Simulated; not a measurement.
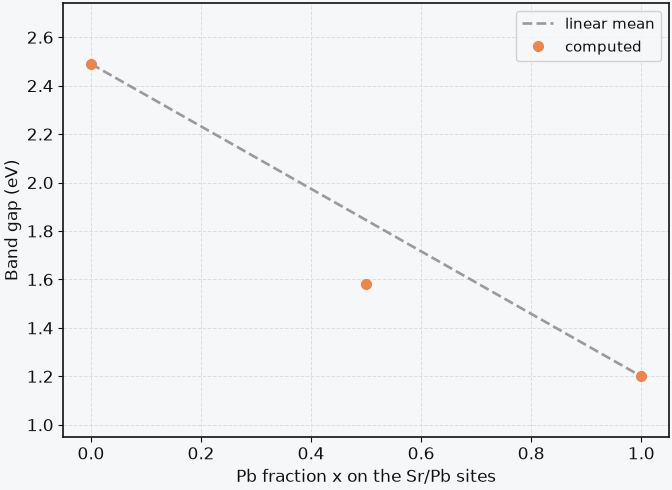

Band gap against composition for ordered alloys between SrTe (x = 0) and PbTe (x = 1) on the rocksalt lattice, each cell relaxed with r2SCAN. Gaps are the smallest over the k points computed, and direct or indirect in the zone of each ordered cell. HSE06, built-in PAW set, no spin polarisation, no spin-orbit coupling.

How large is the bowing?

With b = (linear mean − gap)/[x(1 − x)], the cells give 1.0 eV for SrPbTe$_{2}$ ([001] layers).

| cell | x | atoms | space group | volume (Å³/atom) | gap (eV) | kind |
| --- | --- | --- | --- | --- | --- | --- |
| SrTe | 0.00 | 2 | Fm-3m | 37.69 | 2.49 | indirect |
| SrPbTe$_{2}$ | 0.50 | 4 | P4/mmm ([001] layers) | 36.41 | 1.58 | direct |
| PbTe | 1.00 | 2 | Fm-3m | 34.90 | 1.20 | direct |

The end compounds differ in kind (SrTe indirect, PbTe direct), so a band edge changes place along the series and b mixes that crossover with true bowing. The end compounds differ by 2.5 % in lattice parameter (cube root of the volume). Small ordered cells aren't random alloys; their gaps depend on the ordering. The PAW data sets were made with another functional. Spin-orbit coupling is left out, which matters for Pb and Te. SrTe and SrPbTe$_{2}$: the k mesh is thin for exact exchange. SrPbTe$_{2}$: the cell was built by a generator and needn't be a form met in nature.

Timing: 3 timed runs behind this (HSE06 single point; inputs of 2 to 4 atoms) took 28 s to 5.5 min of wall time each, on 2 threads of Arm Neoverse V1 (where recorded). Launch command: `dft run input.yaml --threads 2 --pin off --max-ram 2211MiB --backend cpu --events-out ev --progress --plain --runs-dir out`. Some hosts were shared, and the program was a development build.
